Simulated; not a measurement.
**Run report: CdHgTe₂, single-point calculation (part 1 of 2)**

System: CdHgTe₂ (P-4m2, 4 atoms in the cell).
Method: DFT, r2SCAN, plane waves, PAW, no spin polarisation.

The structure was built on a prototype by a generator; it need not be a known phase. The geometry comes from this level: r2SCAN.

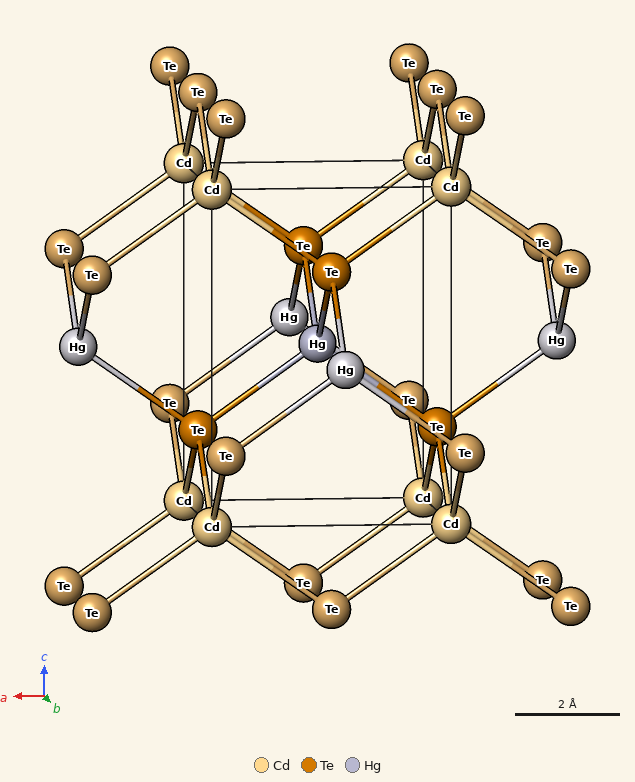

*The structure as given in the input (ball-and-stick view of the cell of the calculation, seen at an oblique angle; neighbours outside the cell are drawn fainter).*

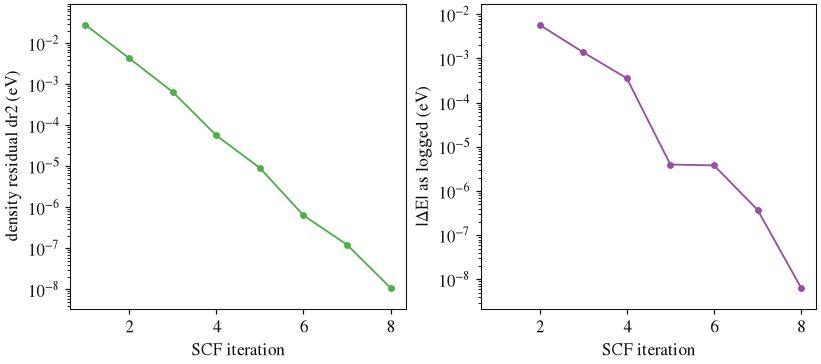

*Convergence of the self-consistent field: density residual dr2 and size of the energy change against the SCF iteration.*

The residual falls at every step.

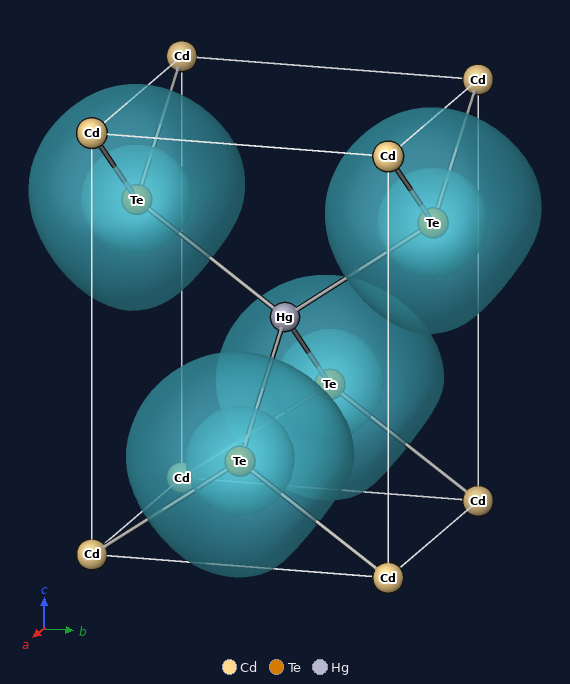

*Isosurface of the electron localisation function at 0.45 (cyan), seen slightly off an axis. Only the valence region is drawn (cores and ρ < 0.01 e/Å³ removed). Sticks mark near contacts. The outline is the cell set on symmetry axes.*

Values along the shortest contacts: Cd–Te (2.84 Å): the ELF is about 0.50 at the midpoint. Hg–Te (2.85 Å): the ELF peaks at about 0.65 in the valence shell of Te, 1.2 Å from its nucleus, and drops to about 0.25 between the two atoms. In a PAW calculation such maps are meaningful between the atoms, not at the nuclei.

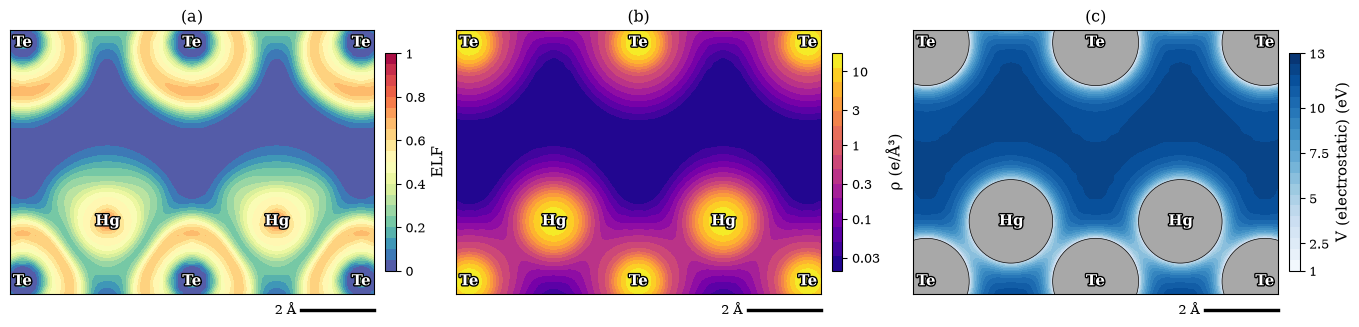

*(a) electron localisation function; (b) valence charge density (pseudo); (c) electrostatic potential (local pseudopotential plus Hartree) felt by an electron on the (010) plane of the conventional cell. Grey discs, where drawn, cover atomic cores.*

The section cuts through Te and Hg sites. Hg–Te (2.85 Å): ρ is about 0.36 e/Å³ halfway; the ELF peaks at about 0.65 in the valence shell of Te, 1.2 Å from its nucleus, and drops to about 0.25 between the two atoms. Away from the nuclei the density in this plane falls to 0.006 e/Å³ at its lowest. The strong features right at Hg lie inside the PAW spheres (semicore, d or f shells) and say nothing about bonding. Outside the cores the potential energy rises away from the atoms and is highest about 2.7 Å from the nearest atoms; outside the discs it spans about 10 eV, and its zero is arbitrary.

These pictures come from the run below.

The input
```yaml
crystal:
  lattice:
    - [4.648320703, 0.0, 0.0]
    - [0.0, 4.648320703, 0.0]
    - [0.0, 0.0, 6.5494635374]
  atoms:
    - { symbol: Cd, position: [0.0, 0.0, 0.0] }
    - { symbol: Te, position: [0.0, 0.5, 0.2488625333] }
    - { symbol: Hg, position: [0.5, 0.5, 0.5] }
    - { symbol: Te, position: [0.5, 0.0, 0.7511374667] }
kpoints:
  mp_grid: { grid: [6, 6, 4] }
  band_path:
    path:
      - [0.0, 0.0, 0.0]
      - [0.0, 0.5, 0.0]
      - [0.5, 0.5, 0.0]
      - [0.0, 0.0, 0.5]
      - [0.0, 0.5, 0.5]
      - [0.5, 0.5, 0.5]
    npoints: 1
hamiltonian:
  xc: r2scan
scf:
  occupations: { method: fermi_dirac, width: 0.02 }
  n_extra_bands: 5
output:
  forces: true
  stress: true
  eigenvalues: true
  write_density: true
  write_potential: true
  elf: true
  volumetric_format: npy
```

Run as:
```bash
dft run input.yaml --threads 2 --pin off --max-ram 2211MiB --backend cpu --events-out ev --progress --plain --runs-dir out
```

The program's output
```
scf.n_extra_bands = 5 over 36 filled bands (N_el = 72.0): the run solves 41 bands
Engine: dft, x86_64-unknown-linux-gnu
Pseudopotentials: kind: paw
Pseudopotential: Cd, paw, valence charge 20, recommended cutoff 500 eV (meta_gga), Cd.paw
Pseudopotential: Te, paw, valence charge 16, recommended cutoff 500 eV (meta_gga), Te.paw
Pseudopotential: Hg, paw, valence charge 20, recommended cutoff 500 eV (meta_gga), Hg.paw
Functional definition: r2SCAN
  parameter k0 = 0.174
  parameter k1 = 0.065
  parameter a1 = 4.9479
  exchange = r2scan_x(k0 = k0, k1 = k1, a1 = a1)
  correlation = r2scan_c
Crystal: 4 atoms, lattice volume = 141.514 Å³
Basis set: ecut = 500 eV, 3579 PW (Γ), exchange–correlation on 144×144×192 points (64 copies of the dense FFT grid, shifted against one another)
Bands: 41, of which v1, the nominal top of the filled ones, is band 36 counted from 1 (35 counted from 0)
Symmetry: 8 space group operations
Space group: P-4m2 (ITA 115), of the structure as read, at distance tolerance 5.2e-5 Å
k-points: 30 of 144 (time reversal used)
Non-local potential: Cd, projectors of the file, l = 0: 3, l = 1: 2, l = 2: 2, l = 3: 1
Non-local potential: Te, projectors of the file, l = 0: 2, l = 1: 2, l = 2: 2, l = 3: 2
Non-local potential: Hg, projectors of the file, l = 0: 3, l = 1: 2, l = 2: 2, l = 3: 1
PAW form: soft (Blöchl's): semilocal exchange-correlation on the pseudo side does not see the compensation charge
PAW frozen core: Cd, regenerated for the run's functional (the file was generated under x = pbe(κ = 0.804, μ = 0.2195149727645171), c = pbe(β = 0.06672455060314922))
PAW frozen core: Te, regenerated for the run's functional (the file was generated under x = pbe(κ = 0.804, μ = 0.2195149727645171), c = pbe(β = 0.06672455060314922))
PAW frozen core: Hg, regenerated for the run's functional (the file was generated under x = pbe(κ = 0.804, μ = 0.2195149727645171), c = pbe(β = 0.06672455060314922))
PAW one-centre angular grid: Cd, 590 points (default); XC on 160 Gauss nodes
PAW one-centre angular grid: Te, 590 points (default); XC on 160 Gauss nodes
PAW one-centre angular grid: Hg, 590 points (default); XC on 160 Gauss nodes
Initial density: superposition of atomic densities (neutral atoms: chi_scale 0, normalization atom), corrected by the library's trained network
Initial wavefunctions: pseudopotential atomic-orbital guess
Functional: x = r2scan, c = r2scan; τ floored in thin density (d = 2e-4 eV/Å³)
SCF iter   1: F=—  HF=-36087.152233 eV  |F-HF|=—  |Δ(HF+E_count)|=         —  Δρ=5.23e-3  dr2=2.82e-2  dr2_τ=2.69e-2  ethr=1.77e-3  ⟨swp⟩=7.3  Hψ=4724  notcnv=0
preconditioner: auto → Resta (q_TF=auto, 2.438 Å⁻¹)  ε∞=4.2  [insulator: Δε(μ)=0.235 eV  Ē_g=10.426 eV  σ=0.020 eV  W_gap=0.99  n_scr=36 (ndim 8)  ℏωp=18.7 eV  f_vac=0.197  D(μ)=0.01/eV (n_scr^D=0)  ε∞_Penn≈4.2]
SCF iter   2: F=—  HF=-36087.158004 eV  |F-HF|=—  |Δ(HF+E_count)|=   5.77e-3  Δρ=2.55e-3  dr2=4.34e-3  dr2_τ=1.13e-3  ethr=3.92e-5  ⟨swp⟩=3.0  Hψ=2202  notcnv=0  defer=29
SCF iter   3: F=—  HF=-36087.159385 eV  |F-HF|=—  |Δ(HF+E_count)|=   1.38e-3  Δρ=8.50e-4  dr2=6.55e-4  dr2_τ=3.60e-5  ethr=6.03e-6  ⟨swp⟩=2.7  Hψ=2124  notcnv=0  defer=29
SCF iter   4: F=—  HF=-36087.159742 eV  |F-HF|=—  |Δ(HF+E_count)|=   3.57e-4  Δρ=1.49e-4  dr2=5.69e-5  dr2_τ=3.25e-6  ethr=9.10e-7  ⟨swp⟩=2.0  Hψ=1830  notcnv=0  defer=29
SCF iter   5: F=—  HF=-36087.159746 eV  |F-HF|=—  |Δ(HF+E_count)|=   3.98e-6  Δρ=6.77e-5  dr2=9.18e-6  dr2_τ=2.39e-7  ethr=7.90e-8  ⟨swp⟩=2.0  Hψ=2041  notcnv=0  defer=29
SCF iter   6: F=—  HF=-36087.159750 eV  |F-HF|=—  |Δ(HF+E_count)|=   3.80e-6  Δρ=1.67e-5  dr2=6.41e-7  dr2_τ=1.73e-8  ethr=1.28e-8  ⟨swp⟩=2.0  Hψ=2221  notcnv=0  defer=29
SCF iter   7: F=—  HF=-36087.159750 eV  |F-HF|=—  |Δ(HF+E_count)|=   3.76e-7  Δρ=9.21e-6  dr2=1.23e-7  dr2_τ=6.11e-9  ethr=1.39e-10  ⟨swp⟩=14.6  Hψ=9189  notcnv=0
SCF iter   8: F=-36087.159750 eV  HF=-36087.159750 eV  |F-HF|=3.49e-9  |Δ(HF+E_count)|=   6.41e-9  Δρ=2.94e-6  dr2=1.09e-8  dr2_τ=8.74e-10  ethr=1.39e-10  ⟨swp⟩=9.2  Hψ=8012  notcnv=0
SCF 1 converged in 8 iterations: F = -36087.159750 eV  dr2 = 1.09e-8
  greatest PAW one-centre occupation: 1.001 electrons in one spin orbital (limit 2), on the Cd atom at site 0 (counted from 0), in its partial waves of l = 1
NSCF: frozen V_eff on 6 k-points
SCF converged after 8 iterations
Free energy (F): -36087.159750 eV
Harris-Foulkes:  -36087.159750 eV  (|F-HF|=3.49e-9)
Internal energy: -36087.159743 eV  (E = F + TS)
E sigma→0 (E₀):  -36087.159747 eV
Entropy (-TS):   -0.000007 eV (-0.002 meV/atom)
Fermi energy:    7.365603 eV
--- Per-component energies (eV) ---
  E_band       = -1669.914059
  E_kinetic    = 1467.900306
  E_local      = -10414.803090  (includes V_loc(G=0)·N_el)
  E_nonlocal   = -511.574049
  E_hartree    = 5150.055072
  E_xc         = -605.609034
  E_vxc        = -757.678071  (∫ρ·V_xc dr)
  E_paw        = -23450.995091  (= ΣΔE_a)
  E_vpaw       = -1805.100857  (= ΣTr[D̂ρ^β])
  E_aug_tail   = 0.000304  (compensation charges beyond the density's cutoff)
  E_vtau       = 51.228374  (kinetic-family band-sum trace: ∫τ·v_τ [+ j·A + Jᵃ·Aᵃ] dr)
  E_ewald      = -7721.990174
  E_core_change = -0.143987  (= ΣΔE_core)
  E_smearing   = -0.000007  (= −TS)
  E_closure    = -0.000000  (closes the sum)
  Σ components = -36087.159750   (vs F -36087.159750, Δ=0.00e0)
--- Forces (eV/Å), atoms counted from 1 ---
  atom   1  Cd    -0.00000000     0.00000000     0.00000000
  atom   2  Te     0.00000000     0.00000000    -0.00255727
  atom   3  Hg    -0.00000000     0.00000000     0.00000000
  atom   4  Te     0.00000000     0.00000000     0.00255727
  max |Σ_I F_I| component: 2.60e-17 eV/Å
--- Stress (GPa, compression-positive) ---
       -0.006606       0.000000      -0.000000
        0.000000      -0.006606       0.000000
       -0.000000       0.000000      -0.010152
  P = ⅓ Tr σ = -0.0078 GPa (-0.078 kbar)
--- Band table (eV; the first three rows and the last of 30) ---
  k-point 0: bands = ["-109.6131", "-97.8632", "-58.0148", "-58.0148", "-58.0145", "-57.4615", "-57.4589", "-57.4589", "-29.8473", "-29.8473", "-29.8462", "-29.8458", "-29.8242", "-29.8238", "-29.8207", "-29.8207", "-29.8132", "-29.8131", "-4.4641", "-3.8541", "-1.4095", "-1.4095", "-1.2761", "-1.2144", "-1.1968", "0.2247", "0.2247", "0.4253", "0.5943", "0.6180", "2.4610", "5.2338", "5.2338", "7.2100", "7.2151", "7.2151", "7.4953", "9.8132", "10.1349", "12.0900", "12.0900"]
```

Time and hardware: the r2SCAN single point behind this (4 atoms in its input) took 31 s of wall time on 2 threads of Intel Xeon Platinum 8259CL (Skylake/Cascade Lake). The host was shared, and the program was a development build.
